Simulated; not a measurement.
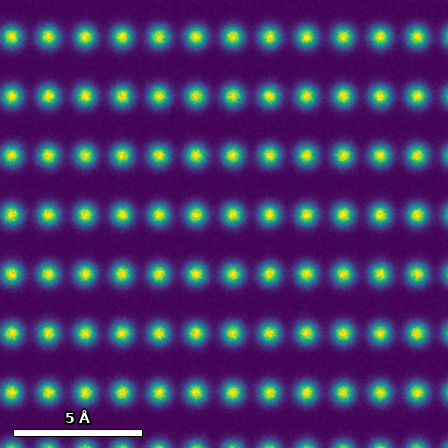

Dark-field STEM-like image of Al (P6_3/mmc, No. 194). Simulated incoherent Z contrast: every atom adds Z^1.7 spread by a probe of 0.66 Å full width; channelling and multiple scattering are left out. Shot noise was added. Atomic positions: a calculation's starting geometry; the starting structure was generated, so it need not be a known form of this composition.

```
Al
1.0
     2.89262    0.00000    0.00000
    -1.44631    2.50508    0.00000
     0.00000    0.00000    4.65339
Al
2
Direct
  0.33333 0.66667 0.25000
  0.66667 0.33333 0.75000
```

Q: Along which zone axis is the crystal seen: [101], [210] or [311]? (Directions equivalent by symmetry count as one.)

A: [210]. The projected cells are 2.46 × 2.79 Å, 116° for [101]; 1.45 × 2.33 Å, 90° for [210]; 1.71 × 2.21 Å, 93° for [311], and the image repeats as the [210] one does.

Time and hardware: the run behind this (2 atoms in its input) took 3.2 s (wall time) on 2 threads of Arm Neoverse N1. The host was shared, so the time is rough. The program was a development build.
